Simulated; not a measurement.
## Run report: AlGa₂N₂, geometry relaxation (part 2 of 2)

AlGa₂N₂ (P4/mmm, 5 atoms in the cell); DFT PBE, scalar-relativistic, plane waves, PAW, no spin polarisation; cutoff 420 eV, 10×10×8 k-mesh, Gaussian smearing of 0.1 eV. The structure was made by a generator, so it may or may not be a known phase.

Geometry of the input (Å; fractional positions):
```
3.6486  0.0000  0.0000
0.0000  3.6486  0.0000
0.0000  0.0000  5.0454
Al 0.0000  0.0000  0.0000
Ga 0.5000  0.5000  0.2569
Ga 0.5000  0.5000  0.7431
N  0.0000  0.5000  0.5000
N  0.5000  0.0000  0.5000
```

## Log, continued
```
SCF iter   1: F=—  HF=-8866.025225 eV  |F-HF|=—  |Δ(HF+E_count)|=         —  Δρ=1.39e-4  dr2=2.69e-7  ethr=6.10e-8  ⟨swp⟩=3.1  Hψ=18554  notcnv=0
preconditioner: auto → Kerker (q_TF=auto, 2.492 Å⁻¹)  [metal: Δε(μ)=0.004 eV  Ē_g=13.474 eV  σ=0.100 eV  W_gap=0.03  n_scr=18 (ndim 8)  ℏωp=28.3 eV  f_vac=0.000  D(μ)=2.27/eV (n_scr^D=18)]
SCF iter   2: F=—  HF=-8866.025325 eV  |F-HF|=—  |Δ(HF+E_count)|=   1.00e-4  Δρ=7.02e-5  dr2=6.84e-8  ethr=6.90e-10  ⟨swp⟩=2.0  Hψ=3402  notcnv=0
SCF iter   3: F=—  HF=-8866.025344 eV  |F-HF|=—  |Δ(HF+E_count)|=   1.89e-5  Δρ=1.61e-6  dr2=3.80e-10  ethr=1.75e-10  ⟨swp⟩=1.8  Hψ=2766  notcnv=0
SCF iter   4: F=—  HF=-8866.025344 eV  |F-HF|=—  |Δ(HF+E_count)|=   5.57e-9  Δρ=3.95e-7  dr2=5.69e-11  ethr=1.00e-12  ⟨swp⟩=2.0  Hψ=4615  notcnv=0
iter 5 did not close the SCF: its close was put off for the readings that it lacked (scf_convergence_deferred on its scf_iter line)
SCF iter   5: F=-8866.025344 eV  HF=-8866.025344 eV  |F-HF|=3.64e-12  |Δ(HF+E_count)|=  3.64e-12  Δρ=2.12e-7  dr2=2.02e-11  ethr=1.00e-12  ⟨swp⟩=2.2  Hψ=3743  notcnv=0
SCF iter   6: F=-8866.025344 eV  HF=-8866.025344 eV  |F-HF|=5.46e-12  |Δ(HF+E_count)|=  7.28e-12  Δρ=7.77e-8  dr2=2.92e-12  ethr=1.00e-12  ⟨swp⟩=4.0  Hψ=11547  notcnv=0
SCF 8 converged in 6 iterations: F = -8866.025344 eV  dr2 = 2.92e-12
relax step   8: F+E_penalty+E_count = -8866.02534418 eV  Δ(F+E_penalty+E_count) = +2.492e-5 eV  max|allowed force component| = 1.440e-5 eV/Å  Δτ_max = 0.0000 Å  P = +0.003 GPa  Ω = 67.195 Å³  stress off target by 3.69e-3 GPa  SCF on the basis re-selected at this cell (its energy is not comparable with the rows above)  (6 SCF iters)
```

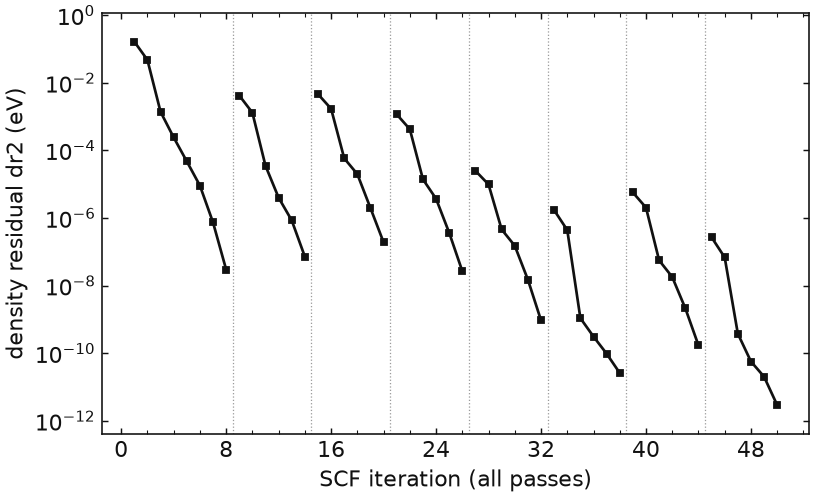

Convergence of the self-consistent field: density residual dr2 against the SCF iteration. The dotted lines part the SCF passes of the relaxation: geometry steps, rejected trials and re-solves on a re-selected basis. The 8 passes take 6 to 8 iterations each, 50 in all.

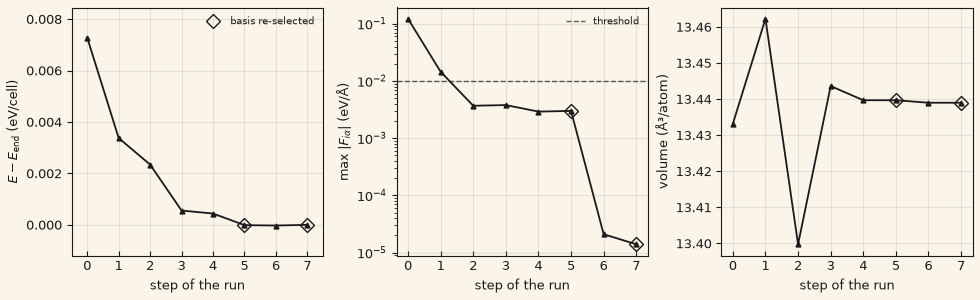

Progress of the relaxation, step by step (the first geometry is step 0 here and step 1 in the log).

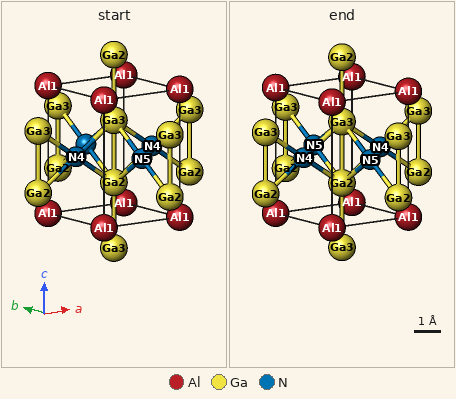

Before (left) and after (right) the relaxation, at one scale (ball-and-stick view of the cell of the calculation, with bonded neighbours outside it, seen at an oblique angle). The energy falls by 7.3 meV per cell of the calculation in 5 geometry steps. Largest force component: 0.12 eV/Å at the start, under 0.0001 eV/Å at the end. The pressure goes from −0.07 to 0.00 GPa. 1 further SCF at an unchanged geometry re-selected the plane-wave basis for the new cell. No atom moves by more than 0.005 Å relative to the cell. The drawn cell changes at constant volume: a = b 3.649 → 3.680 Å (+0.9 %), c 5.045 → 4.962 Å (−1.6 %). Among the contacts that change: Ga2–Ga3 2.592 → 2.544 Å. The space group stays P4/mmm (No. 123). The energy change given includes the shifts at the re-selections in mid-walk, which come without any move. A last SCF at the same geometry on a re-selected plane-wave basis shifts the energy by +0.0 meV per cell of the calculation. (Atoms are counted from 1 in the order of the input.)

```
basis re-selected at this cell: Δ(F+E_penalty+E_count) = +2.492e-5 eV, ΔP = -0.000 GPa vs the last step (what re-selecting the basis moved, of the pressure what is left beyond the Pulay correction that the steps carried, after the strain that the cell walked since its last selection, with what the two solves' SCF thresholds leave and, on support functions, any second-order correction that the steps lacked; it is no measure of the basis error at this ecutwfc). This SCF's stress stands 3.69e-3 GPa from its target on what of the cell is left free (relax.cell.stress_tol is 5.00e-2 GPa) and its largest allowed force component is 1.44e-5 eV/Å (relax.f_tol is 1.00e-2 eV/Å): within both
SCF converged after 6 iterations
Free energy (F): -8866.025344 eV
Harris-Foulkes:  -8866.025344 eV  (|F-HF|=5.46e-12)
Internal energy: -8866.013987 eV  (E = F + TS)
E sigma→0 (E₀):  -8866.019666 eV
Entropy (-TS):   -0.011357 eV (-2.271 meV/atom)
Fermi energy:    9.292156 eV
--- Per-component energies (eV) ---
  E_band       = -58.848625
  E_kinetic    = 500.125936
  E_local      = -4600.421898  (includes V_loc(G=0)·N_el)
  E_nonlocal   = 958.744376
  E_hartree    = 2122.049010
  E_xc         = -293.085695
  E_vxc        = -291.266729  (∫ρ·V_xc dr)
  E_paw        = -4702.007868  (= ΣΔE_a)
  E_vpaw       = -870.128330  (= ΣTr[D̂ρ^β])
  E_aug_tail   = 0.000011  (compensation charges beyond the density's cutoff)
  E_ewald      = -2851.417858
  E_smearing   = -0.011357  (= −TS)
  E_closure    = 0.000000  (closes the sum)
  Σ components = -8866.025344   (vs F -8866.025344, Δ=0.00e0)
--- Forces (eV/Å), atoms counted from 1 ---
  atom   1  Al     0.00000000     0.00000000     0.00000000
  atom   2  Ga     0.00000000     0.00000000     0.00001440
  atom   3  Ga     0.00000000     0.00000000    -0.00001440
  atom   4  N      0.00000000     0.00000000     0.00000000
  atom   5  N     -0.00000000     0.00000000     0.00000000
  max |Σ_I F_I| component: 1.58e-30 eV/Å
--- Stress (GPa, compression-positive) ---
        0.003685       0.000000       0.000000
        0.000000       0.003685       0.000000
        0.000000       0.000000       0.000903
  P = ⅓ Tr σ = 0.0028 GPa (0.028 kbar)
--- Band table (eV; the first three rows and the last of 105) ---
  k-point 0: bands = ["-7.0308", "-6.3649", "-6.2900", "-6.2035", "-6.2035", "-5.9299", "-5.8936", "-5.8363", "-5.7450", "-5.7450", "-5.6637", "-2.3399", "0.9401", "2.4595", "4.4795", "4.4795", "7.9624", "9.1495", "9.4535", "9.4535", "11.5591", "11.5591", "12.1109", "12.5983", "13.8321"]
  k-point 1: bands = ["-7.0026", "-6.3437", "-6.2855", "-6.1891", "-6.1891", "-5.9342", "-5.8915", "-5.8384", "-5.7618", "-5.7618", "-5.6902", "-2.3394", "0.4049", "3.1780", "4.5170", "4.5170", "7.9199", "9.1832", "9.4569", "9.4569", "11.1934", "11.1934", "11.5390", "12.6590", "13.9821"]
  k-point 2: bands = ["-6.9323", "-6.2808", "-6.2742", "-6.1486", "-6.1486", "-5.9452", "-5.8855", "-5.8444", "-5.8080", "-5.8080", "-5.7662", "-2.3381", "-0.3247", "4.4584", "4.6116", "4.6116", "7.8220", "9.1795", "9.4647", "9.4647", "10.5572", "10.5572", "10.7022", "12.1797", "14.3629"]
  k-point 104: bands = ["-6.4766", "-6.4766", "-6.0953", "-5.9375", "-5.9375", "-5.9344", "-5.9306", "-5.9087", "-5.8917", "-5.8413", "-3.8888", "-3.8888", "-0.1168", "3.2231", "4.0916", "4.0916", "4.6715", "6.3107", "9.4792", "10.2275", "10.2275", "10.6462", "13.0096", "13.4539", "13.4539"]
--- Relaxed structure (6 steps of the walk, 6 accepted, 2 SCFs on fresh bases) ---
  F+E_penalty+E_count = -8866.02534418 eV   max|allowed force component| = 1.440e-5 eV/Å   (the final SCF, on the basis selected at the relaxed cell)
  cell:  # Å, volume = 67.1950 Å³
    - [3.6797506683703833, 2.322934830558642e-34, 0.0]
    - [2.322934830558642e-34, 3.6797506683703833, 0.0]
    - [0.0, 0.0, 4.962493504107807]
  atoms:
    - { symbol: Al, position: [7.587884301720194e-35, -7.649742054179869e-36, 1.719122444946287e-20] }
    - { symbol: Ga, position: [0.5, 0.5, 0.2563690576755802] }
    - { symbol: Ga, position: [0.5, 0.5, 0.7436309423244196] }
    - { symbol: N, position: [-1.2783935508332935e-34, 0.5, 0.5] }
    - { symbol: N, position: [0.5, -4.453758177096637e-36, 0.5] }
```

## Trajectory as extended XYZ (Å, eV, eV/Å), 8 frames, from step=1 to step=8
```
5
Lattice="3.6486 0.0000 0.0000 0.0000 3.6486 0.0000 0.0000 0.0000 5.0454" Properties=species:S:1:pos:R:3:forces:R:3 step=1 energy=-8866.01806 pressure_GPa=-0.07
Al    0.0000    0.0000    0.0000    0.0000   0.0000   0.0000
Ga    1.8243    1.8243    1.2959    0.0000   0.0000   0.1221
Ga    1.8243    1.8243    3.7494    0.0000   0.0000  -0.1221
N     0.0000    1.8243    2.5227    0.0000   0.0000   0.0000
N     1.8243    0.0000    2.5227    0.0000   0.0000   0.0000
5
Lattice="3.6627 0.0000 0.0000 0.0000 3.6627 0.0000 0.0000 0.0000 5.0175" Properties=species:S:1:pos:R:3:forces:R:3 step=2 energy=-8866.02197 pressure_GPa=-0.17
Al    0.0000    0.0000    0.0000    0.0000   0.0000   0.0000
Ga    1.8313    1.8313    1.2910    0.0000   0.0000   0.0145
Ga    1.8313    1.8313    3.7264    0.0000   0.0000  -0.0145
N     0.0000    1.8313    2.5087    0.0000   0.0000   0.0000
N     1.8313    0.0000    2.5087    0.0000   0.0000   0.0000
5
Lattice="3.6899 0.0000 0.0000 0.0000 3.6899 0.0000 0.0000 0.0000 4.9209" Properties=species:S:1:pos:R:3:forces:R:3 step=3 energy=-8866.02300 pressure_GPa=0.30
Al    0.0000    0.0000    0.0000    0.0000   0.0000   0.0000
Ga    1.8449    1.8449    1.2575    0.0000   0.0000   0.0037
Ga    1.8449    1.8449    3.6633    0.0000   0.0000  -0.0037
N     0.0000    1.8449    2.4604    0.0000   0.0000   0.0000
N     1.8449    0.0000    2.4604    0.0000   0.0000   0.0000
5
Lattice="3.6763 0.0000 0.0000 0.0000 3.6763 0.0000 0.0000 0.0000 4.9736" Properties=species:S:1:pos:R:3:forces:R:3 step=4 energy=-8866.02479 pressure_GPa=-0.03
Al    0.0000    0.0000    0.0000    0.0000   0.0000   0.0000
Ga    1.8381    1.8381    1.2763    0.0000   0.0000  -0.0038
Ga    1.8381    1.8381    3.6973    0.0000   0.0000   0.0038
N     0.0000    1.8381    2.4868    0.0000   0.0000   0.0000
N     1.8381    0.0000    2.4868    0.0000   0.0000   0.0000
5
Lattice="3.6789 0.0000 0.0000 0.0000 3.6789 0.0000 0.0000 0.0000 4.9650" Properties=species:S:1:pos:R:3:forces:R:3 step=5 energy=-8866.02490 pressure_GPa=-0.01
Al    0.0000    0.0000    0.0000    0.0000   0.0000   0.0000
Ga    1.8395    1.8395    1.2730    0.0000   0.0000   0.0029
Ga    1.8395    1.8395    3.6920    0.0000   0.0000  -0.0029
N     0.0000    1.8395    2.4825    0.0000   0.0000   0.0000
N     1.8395    0.0000    2.4825    0.0000   0.0000   0.0000
5
Lattice="3.6789 0.0000 0.0000 0.0000 3.6789 0.0000 0.0000 0.0000 4.9650" Properties=species:S:1:pos:R:3:forces:R:3 step=6 energy=-8866.02535 pressure_GPa=-0.01
Al    0.0000    0.0000    0.0000    0.0000   0.0000   0.0000
Ga    1.8395    1.8395    1.2730    0.0000   0.0000   0.0030
Ga    1.8395    1.8395    3.6920    0.0000   0.0000  -0.0030
N     0.0000    1.8395    2.4825    0.0000   0.0000   0.0000
N     1.8395    0.0000    2.4825    0.0000   0.0000   0.0000
5
Lattice="3.6798 0.0000 0.0000 0.0000 3.6798 0.0000 0.0000 0.0000 4.9625" Properties=species:S:1:pos:R:3:forces:R:3 step=7 energy=-8866.02537 pressure_GPa=0.00
Al    0.0000    0.0000    0.0000    0.0000   0.0000   0.0000
Ga    1.8399    1.8399    1.2722    0.0000   0.0000   0.0000
Ga    1.8399    1.8399    3.6903    0.0000   0.0000   0.0000
N     0.0000    1.8399    2.4812    0.0000   0.0000   0.0000
N     1.8399    0.0000    2.4812    0.0000   0.0000   0.0000
5
Lattice="3.6798 0.0000 0.0000 0.0000 3.6798 0.0000 0.0000 0.0000 4.9625" Properties=species:S:1:pos:R:3:forces:R:3 step=8 energy=-8866.02534 pressure_GPa=0.00
Al    0.0000    0.0000    0.0000    0.0000   0.0000   0.0000
Ga    1.8399    1.8399    1.2722    0.0000   0.0000   0.0000
Ga    1.8399    1.8399    3.6903    0.0000   0.0000   0.0000
N     0.0000    1.8399    2.4812    0.0000   0.0000   0.0000
N     1.8399    0.0000    2.4812    0.0000   0.0000   0.0000
```

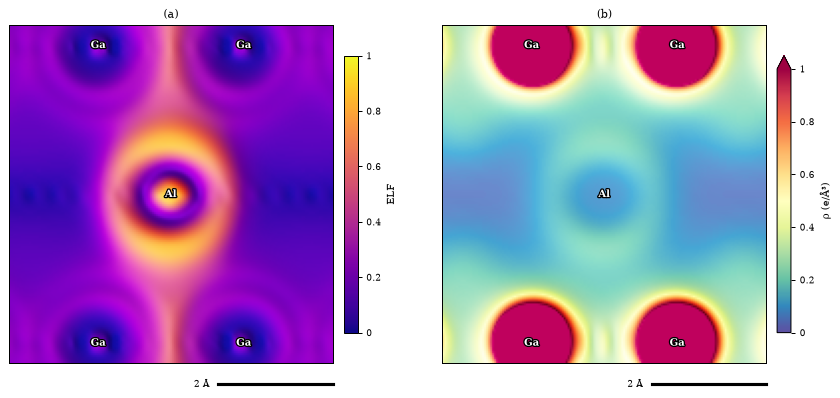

(a) ELF; (b) valence pseudo-density on the (110) plane of the conventional cell. Al–Ga (2.90 Å): ρ is about 0.18 e/Å³ halfway; the ELF is about 0.45 at the midpoint; no shared electron pair. Ga–Ga (2.54 Å): ρ at the midpoint is about 0.41 e/Å³, with its minimum of 0.33 e/Å³ about 1.1 Å from Ga; the ELF is about 0.55 at the midpoint (no shared electron pair). Away from the nuclei the density in this plane falls to 0.04 e/Å³ at its lowest. The fields are those of the smooth PAW valence density.

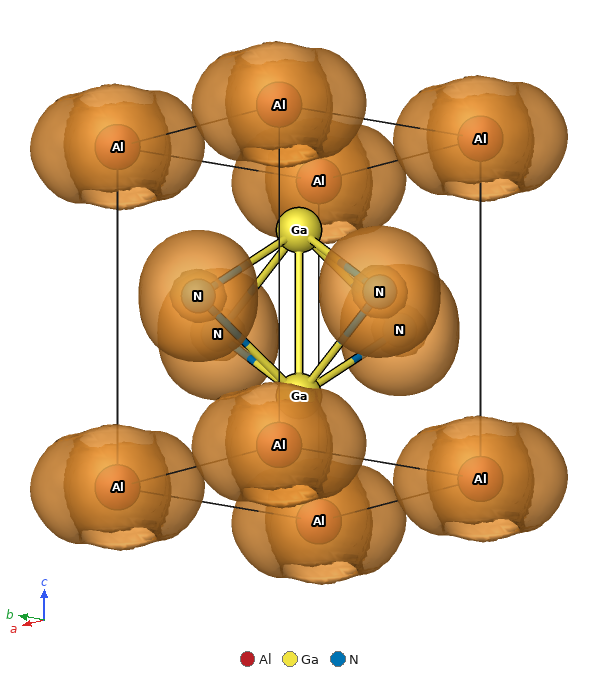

Isosurface of the ELF at 0.65 (orange), seen at an oblique angle. Core shells and regions of very low density are left out. Sticks mark near contacts. The outline is the cell set on symmetry axes. Values along some short contacts: Ga–N (2.20 Å): the ELF is about 0.30 at the midpoint (a polar contact without a shared pair, in a metal). Ga–Ga (2.42 Å): the ELF is about 0.20 at the midpoint (no localised pair between them).

## Results in brief

```json
{"quantity": "outcome", "value": "converged"}
{"quantity": "space group (tolerance 0.01 Å)", "value": "P4/mmm (123)"}
{"quantity": "electrons treated", "value": "39"}
{"quantity": "free energy", "value": "−8866.0253 eV"}
{"quantity": "Fermi energy", "value": "9.292 eV"}
{"quantity": "gap on the k-point mesh", "value": "none (metallic)"}
{"quantity": "pressure", "value": "0.00 GPa"}
{"quantity": "final volume", "value": "67.19 Å³"}
{"quantity": "largest force (length of the vector) at the end", "value": "under 0.001 eV/Å"}
{"quantity": "final cell", "value": "a = 3.680 Å, b = 3.680 Å, c = 4.962 Å, α = 90.00°, β = 90.00°, γ = 90.00°"}
{"quantity": "hardware", "value": "1 thread of Intel Xeon @ 2.50GHz (Skylake/Cascade Lake), 189 GiB of memory available, shared host"}
{"quantity": "wall time", "value": "2.8 min"}
{"quantity": "peak memory", "value": "0.47 GiB"}
```

## Remarks

The cell holds an odd number of electrons but the run has no spin polarisation.
